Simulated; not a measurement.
# Mo/SiC/TaN: conductance against the thickness of the layer, part 2 of 7

Aim: the conductance of Mo/SiC/TaN junctions as the barrier thickens. The lower electrode is Mo bcc(001), the upper one TaN rock salt(001); the barrier is SiC zinc blende(001) (C and C faces). In the first transport cell, after relaxation, the nearest pair of electrode and barrier is Mo–C at 2.40 Å, at a slant, at the lower face and Ta–C at 2.19 Å, at a slant, at the upper one. All share a net of side 3.15 Å, which strains the lower electrode by +0.0 %, the upper one by +0.8 % and the barrier by +1.7 %, against typed lattice constants near PBE's. The first steps treat the bulk electrodes alone.

PBE DFT, plane waves, PAW files (the session's first sound run).

So far: Starting point; The strained electrode, 2 atoms, electrode Mo bcc(001).

## Step 3: Layer spacing of the electrode, 4 atoms, electrode TaN rock salt(001)

System of this step: TaN. Symmetry: I4/mmm, No. 139, tetragonal system. The conventional cell has a = 3.150 Å, b = 3.150 Å, c = 4.396 Å, α = 90.00°, β = 90.00°, γ = 90.00°. Nearest to N lie 6 Ta at 2.20 to 2.23 Å. Ta has 6 N at 2.20 to 2.23 Å nearest. Farther neighbours and most contacts between anions are not listed.

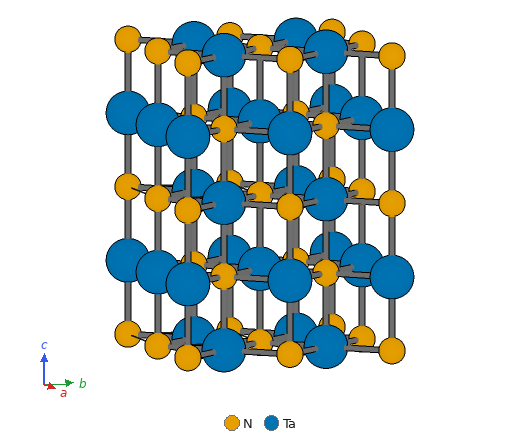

The cell of this step (nitrogen orange, tantalum blue). 2×2×2 cells are drawn. Some periodic images of atoms are drawn too.

The electrode is held to the junction's net and relaxed along the normal; its spacing is used for the ideal lead layers.

File input.yaml:

```yaml
crystal:
  lattice:
    - [3.15, 0.0, 0.0]
    - [0.0, 3.15, 0.0]
    - [0.0, 0.0, 4.395659095]
  atoms:
    - { symbol: "N", position: [0.0, 0.0, 0.0] }
    - { symbol: Ta, position: [0.5, 0.5, 0.0] }
    - { symbol: "N", position: [0.5, 0.5, 0.5] }
    - { symbol: Ta, position: [0.0, 0.0, 0.5] }
kpoints:
  mp_grid: { grid: [10, 10, 7] }
scf:
  occupations: { method: fermi_dirac, width: 0.1 }
  max_iter: 150
hamiltonian:
  xc: pbe
relax:
  f_tol: 0.01
  max_steps: 40
  cell: { fix: [a, b, angles] }
```

Launch:

```bash
> dft run input.yaml --threads 4 --pin off --max-ram 12288MiB --backend cpu --events-out ev --progress --plain --runs-dir out
```

Numbers of over 12 decimals in the logs are rounded to 6 here.

Log:

```text
[...]
Crystal: 4 atoms, lattice volume = 43.616 Å³
Basis set: ecut = 420 eV, 855 PW (Γ), exchange–correlation on 48×48×60 points (8 copies of the dense FFT grid, shifted against one another)
Bands: 22, of which v1, the nominal top of the filled ones, is band 18 counted from 1 (17 counted from 0)
Symmetry: 32 space group operations
[...]
k-points: 84 of 700
[...]
SCF iter   1: F=—  HF=-20635.858868 eV  |F-HF|=—  |Δ(HF+E_count)|=         —  Δρ=1.91e-3  dr2=7.10e-4  ethr=1.77e-3  ⟨swp⟩=5.3  Hψ=17465  notcnv=0
automatic band count: the SCF goes on with 26 bands, as 22 were too few: the levels above may hold too much charge
[...]
SCF iter   2: F=—  HF=-20635.858814 eV  |F-HF|=—  |Δ(HF+E_count)|=   5.39e-5  Δρ=1.10e-3  dr2=2.33e-4  ethr=1.97e-6  ⟨swp⟩=2.4  Hψ=4341  notcnv=0
[...]
SCF iter   6: F=-20635.859240 eV  HF=-20635.859240 eV  |F-HF|=3.35e-10  |Δ(HF+E_count)|=   8.32e-9  Δρ=2.32e-6  dr2=8.82e-10  ethr=3.50e-11  ⟨swp⟩=2.0  Hψ=6497  notcnv=0
SCF 1 converged in 6 iterations: F = -20635.859240 eV  dr2 = 8.82e-10
[...]
relax step   1: F+E_penalty+E_count = -20635.85924028 eV  Δ(F+E_penalty+E_count) = +0.000e0 eV  max|allowed force component| = 2.773e-30 eV/Å  Δτ_max = 0.0000 Å  P = -3.727 GPa  Ω = 43.616 Å³  fix = [a, b, alpha, beta, gamma]  reactions: a -6.732, b -6.732 GPa  (6 SCF iters, dr2 threshold 1.00e-7 eV, accepted)
Crystal: 4 atoms, lattice volume = 43.760 Å³
Bands: 26, of which v1, the nominal top of the filled ones, is band 18 counted from 1 (17 counted from 0)
[...]
SCF iter   6: F=-20635.859718 eV  HF=-20635.859718 eV  |F-HF|=3.64e-12  |Δ(HF+E_count)|=  2.66e-10  Δρ=2.94e-7  dr2=2.77e-11  ethr=2.12e-12  ⟨swp⟩=1.0  Hψ=5604  notcnv=0
SCF 2 converged in 6 iterations: F = -20635.859718 eV  dr2 = 2.77e-11
relax step   2: F+E_penalty+E_count = -20635.85971838 eV  Δ(F+E_penalty+E_count) = -4.781e-4 eV  max|allowed force component| = 4.215e-30 eV/Å  Δτ_max = 0.0000 Å  P = -4.833 GPa  Ω = 43.760 Å³  energy of the carried Pulay correction = -4.460e-4 eV  fix = [a, b, alpha, beta, gamma]  reactions: a -7.141, b -7.141 GPa  (6 SCF iters, dr2 threshold 4.00e-7 eV, accepted)
Crystal: 4 atoms, lattice volume = 43.748 Å³
[...]
SCF iter   6: F=-20635.859766 eV  HF=-20635.859766 eV  |F-HF|=1.46e-11  |Δ(HF+E_count)|=  6.55e-11  Δρ=1.21e-7  dr2=3.68e-12  ethr=1.00e-12  ⟨swp⟩=1.0  Hψ=4708  notcnv=0
SCF 3 converged in 6 iterations: F = -20635.859766 eV  dr2 = 3.68e-12
relax step   3: F+E_penalty+E_count = -20635.85976553 eV  Δ(F+E_penalty+E_count) = -4.715e-5 eV  max|allowed force component| = 2.347e-29 eV/Å  Δτ_max = 0.0000 Å  P = -4.738 GPa  Ω = 43.748 Å³  energy of the carried Pulay correction = -4.074e-4 eV  fix = [a, b, alpha, beta, gamma]  reactions: a -7.106, b -7.106 GPa  (6 SCF iters, dr2 threshold 1.17e-7 eV, accepted)
[...]
SCF iter   9: F=-20635.860204 eV  HF=-20635.860204 eV  |F-HF|=1.46e-11  |Δ(HF+E_count)|=  1.46e-11  Δρ=3.21e-9  dr2=1.90e-15  ethr=1.00e-12  ⟨swp⟩=1.3  Hψ=4750  notcnv=0
SCF 4 converged in 9 iterations: F = -20635.860204 eV  dr2 = 1.90e-15
relax step   4: F+E_penalty+E_count = -20635.86020426 eV  Δ(F+E_penalty+E_count) = -4.387e-4 eV  max|allowed force component| = 3.570e-29 eV/Å  Δτ_max = 0.0000 Å  P = -4.723 GPa  Ω = 43.748 Å³  fix = [a, b, alpha, beta, gamma]  reactions: a -7.096, b -7.096 GPa  stress off target by 2.34e-2 GPa on what of the cell is left free  SCF on the basis re-selected at this cell (its energy is not comparable with the rows above)  (9 SCF iters)
[...]
SCF converged after 9 iterations
Free energy (F): -20635.860204 eV
[...]
Internal energy: -20635.809973 eV  (E = F + TS)
E sigma→0 (E₀):  -20635.835089 eV
Entropy (-TS):   -0.050231 eV (-12.558 meV/atom)
Fermi energy:    21.023310 eV
[...]
--- Stress (GPa, compression-positive) ---
       -7.096357       0.000000       0.000000
        0.000000      -7.096357       0.000000
        0.000000       0.000000       0.023424
  P = ⅓ Tr σ = -4.7231 GPa (-47.231 kbar)
--- Relaxed structure (3 steps of the walk, 3 accepted, 1 SCFs on fresh bases) ---
[...]
cell:  # Å, volume = 43.7478 Å³
    - [3.15, 0.0, 0.0]
    - [0.0, 3.15, 0.0]
    - [0.0, 0.0, 4.408948]
  atoms:
    - { symbol: N, position: [0, 0.0, 0.0] }
    - { symbol: Ta, position: [0.500000, 0.500000, 0.0] }
    - { symbol: N, position: [0.500000, 0.500000, 0.5] }
    - { symbol: Ta, position: [0.0, 0.0, 0.5] }
```

It took 3.9 s on 4 threads of Arm Neoverse V2, shared host; peak memory 0.39 GiB.

The steps of the relaxation:

```tsv
step	energy less that of the first step (eV)	largest force component (eV/Å)	pressure (GPa)	volume (Å³)
1	0.0000	0.0000	-3.73	43.62
2	-0.0005	0.0000	-4.83	43.76
3	-0.0005	0.0000	-4.74	43.75
4*	-0.0010	0.0000	-4.72	43.75
```

Relaxation steps marked * repeat the geometry before them on a plane-wave basis chosen anew for their cell, so energy and pressure can jump there.

The run keeps the 32 symmetry operations that it works with, so distortions that break them were not tested.

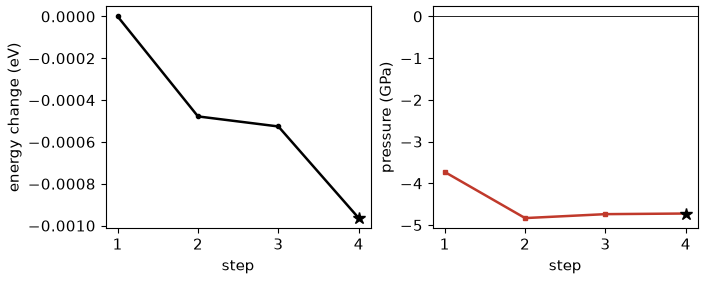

Energy and pressure along the relaxation. Stars mark steps on a basis chosen anew.

```tsv
conventional cell, symmetrised	before	after	change
a (Å)	3.150	3.150	+0.0 %
b (Å)	3.150	3.150	+0.0 %
c (Å)	4.396	4.409	+0.3 %
volume (Å³/atom)	10.90	10.94	+0.3 %
```

Final coordinates:

```xyz
4
Lattice="3.1500 0.0000 0.0000 0.0000 3.1500 0.0000 0.0000 0.0000 4.4089" Properties=species:S:1:pos:R:3 pbc="T T T"
N     0.0000    0.0000    0.0000
Ta    1.5750    1.5750    0.0000
N     1.5750    1.5750    2.2045
Ta    0.0000    0.0000    2.2045
```

This step gave:

```
free energy  : -20635.8602 eV
Fermi energy : 21.02 eV
pressure     : -4.723 GPa
```

The cell grew by 0.3 % in volume.

## Step 4: Relaxation

System of this step: Mo/SiC/TaN. The cell holds 21 atoms: 4 Mo, 5 C, 4 Si, 4 N and 4 Ta. Cell: a = 3.150 Å, b = 3.150 Å, c = 39.028 Å, α = 90.0°, β = 90.0°, γ = 90.0°. Vacuum lies along c.

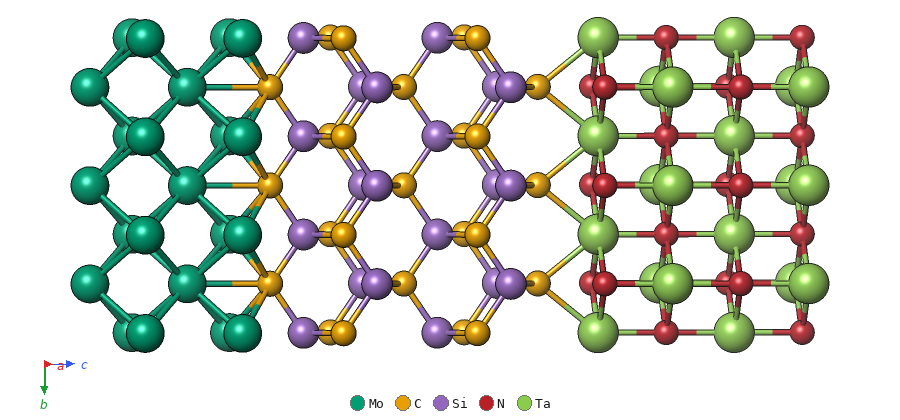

The cell of this step (molybdenum teal, carbon orange, silicon purple, nitrogen red, tantalum green). 1×3×1 cells are drawn. Some periodic images of atoms are drawn too.

The starting distances are typed guesses, too rough for a quantity that is exponential in distance. A short slab in vacuum serves: only the barrier and the layers next to it are taken over, and later cells can add or drop layers in the barrier's middle. The dipole correction removes the field that unlike faces would set up across the vacuum.

File input.yaml:

```yaml
crystal:
  lattice:
    - [3.15, 0.0, 0.0]
    - [0.0, 3.15, 0.0]
    - [0.0, 0.0, 39.0281545497]
  atoms:
    - { symbol: Mo, position: [0.5, 0.5, 0.2049802275] }
    - { symbol: Mo, position: [0.0, 0.0, 0.2453357098] }
    - { symbol: Mo, position: [0.5, 0.5, 0.2856911921] }
    - { symbol: Mo, position: [0.0, 0.0, 0.3260466744] }
    - { symbol: C, position: [0.5, 0.5, 0.3542314557] }
    - { symbol: Si, position: [0.5, 0.0, 0.3819528478] }
    - { symbol: C, position: [0.0, 0.0, 0.4096742398] }
    - { symbol: Si, position: [0.0, 0.5, 0.4373956319] }
    - { symbol: C, position: [0.5, 0.5, 0.465117024] }
    - { symbol: Si, position: [0.5, 0.0, 0.492838416] }
    - { symbol: C, position: [0.0, 0.0, 0.5205598081] }
    - { symbol: Si, position: [0.0, 0.5, 0.5482812002] }
    - { symbol: C, position: [0.5, 0.5, 0.5760025922] }
    - { symbol: "N", position: [0.0, 0.5, 0.6260779222] }
    - { symbol: Ta, position: [0.5, 0.0, 0.6260779222] }
    - { symbol: "N", position: [0.5, 0.0, 0.6823918723] }
    - { symbol: Ta, position: [0.0, 0.5, 0.6823918723] }
    - { symbol: "N", position: [0.0, 0.5, 0.7387058224] }
    - { symbol: Ta, position: [0.5, 0.0, 0.7387058224] }
    - { symbol: "N", position: [0.5, 0.0, 0.7950197725] }
    - { symbol: Ta, position: [0.0, 0.5, 0.7950197725] }
kpoints:
  mp_grid: { grid: [8, 8, 1] }
scf:
  occupations: { method: fermi_dirac, width: 0.1 }
  max_iter: 150
hamiltonian:
  xc: pbe
efield:
  axis: 3
  dipole_correction: true
relax:
  f_tol: 0.04
  max_steps: 60
output:
  forces: true
```

Log:

```text
[...]
Crystal: 21 atoms, lattice volume = 387.257 Å³
Basis set: ecut = 420 eV, 7659 PW (Γ), exchange–correlation on 48×48×540 points (8 copies of the dense FFT grid, shifted against one another)
Bands: 103, of which v1, the nominal top of the filled ones, is band 82 counted from 1 (81 counted from 0)
Symmetry: 4 space group operations
[...]
k-points: 25 of 64
[...]
SCF iter   1: F=—  HF=-64888.757609 eV  |F-HF|=—  |Δ(HF+E_count)|=         —  Δρ=1.52e-2  dr2=9.65e1  ethr=1.77e-3  p=-0.022 e·Å  D=-1.01e-2 V/Å  ΔV_dip=0.39 eV  dr2_dipole=1.19e2  V_vac-E_F(+/−)=4.12/3.73 eV  ⟨swp⟩=8.3  Hψ=13077  notcnv=0
efield: sawtooth ramp at fractional position 0.9500 (placed from the atoms, in the widest stretch of the axis that holds none; the zero of the levels goes with the place), width 0.1000; the density the first Hamiltonian is built on has a dipole p = -0.022 e·Å; the dipole correction subtracts the counter field D = -1.01e-2 V/Å, which shifts the + side's vacuum level by +0.39 eV against the − side's; the planar-averaged density in the ramp window peaks in size at 1.2e-4 e/Å³
[...]
SCF iter   2: F=—  HF=-64888.172378 eV  |F-HF|=—  |Δ(HF+E_count)|=   5.85e-1  Δρ=8.01e-3  dr2=9.90e0  ethr=1.77e-3  p=0.052 e·Å  D=2.45e-2 V/Å  ΔV_dip=-0.96 eV  dr2_dipole=1.22e1  V_vac-E_F(+/−)=2.94/3.90 eV  ⟨swp⟩=3.2  Hψ=3845  notcnv=0  defer=12
[...]
SCF iter   7: F=-64888.077307 eV  HF=-64888.077355 eV  |F-HF|=4.83e-5  |Δ(HF+E_count)|=   7.25e-6  Δρ=3.23e-5  dr2=2.66e-5  ethr=2.44e-8  p=0.024 e·Å  D=1.12e-2 V/Å  ΔV_dip=-0.44 eV  dr2_dipole=2.61e-5  V_vac-E_F(+/−)=3.44/3.88 eV  ⟨swp⟩=4.3  Hψ=10599  notcnv=0
WARN: efield: at this solve's end the planar-averaged density reaches 2.38e-5 e/Å³ inside the ramp window [0.9244, 0.0756] (bound 1e-5 e/Å³); the window's nearer edge stands 5.05 Å from this solve's nearest atom along the axis. Its work functions, free energy, forces, stress, dipole, levels and responses can be off, and this figure does not tell by how much. A short vacuum, a low `basis.ecutwfc` or `basis.ecutrho_ratio` and negative occupations (`scf.occupations.method`) can put density there. See the manual's quickstart, § The vacuum guard
SCF 1 converged in 7 iterations: F = -64888.077307 eV  dr2 = 2.66e-5
[...]
relax step   1: F+E_penalty+E_count = -64888.07730684 eV  Δ(F+E_penalty+E_count) = +0.000e0 eV  max|allowed force component| = 3.933e0 eV/Å  Δτ_max = 0.0000 Å  (7 SCF iters, dr2 threshold 4.00e-5 eV, accepted)
[...]
SCF iter   1: F=—  HF=-64889.808479 eV  |F-HF|=—  |Δ(HF+E_count)|=         —  Δρ=1.40e-2  dr2=1.57e0  ethr=9.15e-4  p=0.024 e·Å  D=1.12e-2 V/Å  ΔV_dip=-0.44 eV  dr2_dipole=3.60e-1  V_vac-E_F(+/−)=3.45/3.89 eV  ⟨swp⟩=1.5  Hψ=9657  notcnv=0  defer=4
efield: sawtooth ramp at fractional position 0.9500 (handed on by an earlier solve), width 0.1000; the density the first Hamiltonian is built on has a dipole p = 0.024 e·Å; the dipole correction subtracts the counter field D = 1.12e-2 V/Å, which shifts the + side's vacuum level by -0.44 eV against the − side's; the planar-averaged density in the ramp window peaks in size at 2.1e-5 e/Å³
[...]
SCF iter   2: F=—  HF=-64889.750038 eV  |F-HF|=—  |Δ(HF+E_count)|=   5.84e-2  Δρ=1.01e-2  dr2=1.40e0  ethr=9.15e-4  p=0.042 e·Å  D=1.95e-2 V/Å  ΔV_dip=-0.76 eV  dr2_dipole=1.87e-2  V_vac-E_F(+/−)=3.06/3.82 eV  ⟨swp⟩=3.4  Hψ=4712  notcnv=0  defer=4
[...]
SCF iter   6: F=-64889.637243 eV  HF=-64889.637281 eV  |F-HF|=3.77e-5  |Δ(HF+E_count)|=   5.73e-5  Δρ=8.05e-5  dr2=6.38e-5  ethr=6.10e-8  p=0.044 e·Å  D=2.07e-2 V/Å  ΔV_dip=-0.81 eV  dr2_dipole=7.16e-7  V_vac-E_F(+/−)=3.04/3.85 eV  ⟨swp⟩=4.0  Hψ=10989  notcnv=0
[...]
SCF 2 converged in 6 iterations: F = -64889.637243 eV  dr2 = 6.38e-5
[...]
relax step   2: F+E_penalty+E_count = -64889.63724341 eV  Δ(F+E_penalty+E_count) = -1.560e0 eV  max|allowed force component| = 3.122e0 eV/Å  Δτ_max = 0.1949 Å  (6 SCF iters, dr2 threshold 1.00e-4 eV, accepted)
[...]
SCF iter   6: F=-64890.191755 eV  HF=-64890.191790 eV  |F-HF|=3.40e-5  |Δ(HF+E_count)|=   1.50e-5  Δρ=4.46e-5  dr2=2.78e-5  ethr=6.10e-8  p=0.049 e·Å  D=2.28e-2 V/Å  ΔV_dip=-0.89 eV  dr2_dipole=1.05e-5  V_vac-E_F(+/−)=2.96/3.85 eV  ⟨swp⟩=3.6  Hψ=9971  notcnv=0
[...]
SCF 3 converged in 6 iterations: F = -64890.191755 eV  dr2 = 2.78e-5
relax step   3: F+E_penalty+E_count = -64890.19175548 eV  Δ(F+E_penalty+E_count) = -5.545e-1 eV  max|allowed force component| = 6.811e-1 eV/Å  Δτ_max = 0.1950 Å  (6 SCF iters, dr2 threshold 1.00e-4 eV, accepted)
[...]
relax step   4: F+E_penalty+E_count = -64890.24302119 eV  Δ(F+E_penalty+E_count) = -5.127e-2 eV  max|allowed force component| = 2.724e-1 eV/Å  Δτ_max = 0.1219 Å  (7 SCF iters, dr2 threshold 2.90e-5 eV, accepted)
[...]
relax step   5: F+E_penalty+E_count = -64890.25670565 eV  Δ(F+E_penalty+E_count) = -1.368e-2 eV  max|allowed force component| = 6.636e-2 eV/Å  Δτ_max = 0.0292 Å  (6 SCF iters, dr2 threshold 4.64e-6 eV, accepted)
SCF iter   1: F=—  HF=-64890.258616 eV  |F-HF|=—  |Δ(HF+E_count)|=         —  Δρ=1.11e-3  dr2=1.97e-2  ethr=2.73e-4  p=0.046 e·Å  D=2.13e-2 V/Å  ΔV_dip=-0.83 eV  dr2_dipole=1.07e-5  V_vac-E_F(+/−)=3.03/3.87 eV  ⟨swp⟩=2.0  Hψ=3728  notcnv=0  defer=9
[...]
SCF iter   8: F=-64890.257955 eV  HF=-64890.257955 eV  |F-HF|=5.52e-9  |Δ(HF+E_count)|=   8.58e-9  Δρ=7.19e-7  dr2=5.47e-9  ethr=6.10e-11  p=0.046 e·Å  D=2.16e-2 V/Å  ΔV_dip=-0.84 eV  dr2_dipole=1.73e-9  V_vac-E_F(+/−)=3.02/3.87 eV  ⟨swp⟩=4.0  Hψ=7367  notcnv=0
SCF 6 converged in 8 iterations: F = -64890.257955 eV  dr2 = 5.47e-9
relax step   6: F+E_penalty+E_count = -64890.25795472 eV  Δ(F+E_penalty+E_count) = -1.249e-3 eV  max|allowed force component| = 1.339e-2 eV/Å  Δτ_max = 0.0112 Å  (8 SCF iters, accepted)
SCF converged after 8 iterations
Free energy (F): -64890.257955 eV
[...]
Internal energy: -64889.974744 eV  (E = F + TS)
E sigma→0 (E₀):  -64890.116349 eV
Entropy (-TS):   -0.283210 eV (-13.486 meV/atom)
Fermi energy:    9.221939 eV
Dipole field:    D = 0.021650 V/Å  (p = 0.046334 e·Å, saw-weighted, corrected)
Work function:   Φ+ = 3.0222 eV   Φ− = 3.8671 eV
Levels:          The Fermi level and band energies are counted from a zero that moves with the ramp; work functions are not
[...]
--- Forces (eV/Å), atoms counted from 1 ---
  atom   1  Mo     0.00000000     0.00000000    -0.00206955
  atom   2  Mo     0.00000000     0.00000000    -0.00036524
  atom   3  Mo     0.00000000     0.00000000     0.00095704
  atom   4  Mo     0.00000000     0.00000000    -0.00720722
  atom   5  C      0.00000000     0.00000000    -0.00266081
  atom   6  Si     0.00000000     0.00000000     0.00558854
  atom   7  C      0.00000000     0.00000000    -0.00137896
  atom   8  Si     0.00000000     0.00000000    -0.00295931
  atom   9  C      0.00000000     0.00000000     0.00830799
  atom  10  Si     0.00000000     0.00000000    -0.00653703
  atom  11  C      0.00000000     0.00000000    -0.00076143
  atom  12  Si     0.00000000     0.00000000     0.01338722
  atom  13  C      0.00000000     0.00000000    -0.00850795
  atom  14  N      0.00000000     0.00000000    -0.01141546
  atom  15  Ta     0.00000000     0.00000000     0.00968304
  atom  16  N      0.00000000     0.00000000    -0.00539168
  atom  17  Ta     0.00000000     0.00000000     0.00960669
  atom  18  N      0.00000000     0.00000000     0.00256106
  atom  19  Ta     0.00000000     0.00000000     0.00394473
  atom  20  N      0.00000000     0.00000000     0.00588648
  atom  21  Ta     0.00000000     0.00000000    -0.01068094
  max |Σ_I F_I| component: 1.28e-5 eV/Å
--- Relaxed structure (6 steps of the walk, 6 accepted, 0 SCFs on fresh bases) ---
  F+E_penalty+E_count = -64890.25795472 eV   max|allowed force component| = 1.339e-2 eV/Å
  atoms:
    - { symbol: Mo, position: [0.500000, 0.500000, 0.211126] }
    - { symbol: Mo, position: [0.0, 0.0, 0.246231] }
    - { symbol: Mo, position: [0.500000, 0.500000, 0.287333] }
    - { symbol: Mo, position: [0.0, 0.0, 0.327527] }
    - { symbol: C, position: [0.500000, 0.500000, 0.350558] }
    - { symbol: Si, position: [0.500000, 0.0, 0.382280] }
    - { symbol: C, position: [0.0, 0.0, 0.410286] }
    - { symbol: Si, position: [0.0, 0.500000, 0.438568] }
    - { symbol: C, position: [0.500000, 0.500000, 0.465496] }
    - { symbol: Si, position: [0.500000, 0.0, 0.493833] }
    - { symbol: C, position: [0.0, 0.0, 0.520869] }
    - { symbol: Si, position: [0.0, 0.500000, 0.549407] }
    - { symbol: C, position: [0.500000, 0.500000, 0.575791] }
    - { symbol: N, position: [0.0, 0.500000, 0.629726] }
    - { symbol: Ta, position: [0.500000, 0.0, 0.614724] }
    - { symbol: N, position: [0.500000, 0.0, 0.679520] }
    - { symbol: Ta, position: [0.0, 0.500000, 0.682221] }
    - { symbol: N, position: [0.0, 0.500000, 0.738980] }
    - { symbol: Ta, position: [0.500000, 0.0, 0.738272] }
    - { symbol: N, position: [0.500000, 0.0, 0.799046] }
    - { symbol: Ta, position: [0.0, 0.500000, 0.790704] }
```

Wall time 2 min (4 threads); peak memory 1.5 GiB.

[end of part 2 of 7]

[Logs are printed without paths, hosts, clocks, repeated set-up lines and the standing remarks that a program may print on its own settings, such as how far it seeks lower states.]

[Hosts, paths, dates, database ids (printed as entryN), source tags and the programs' standing remarks are cut or masked in the printed files.]
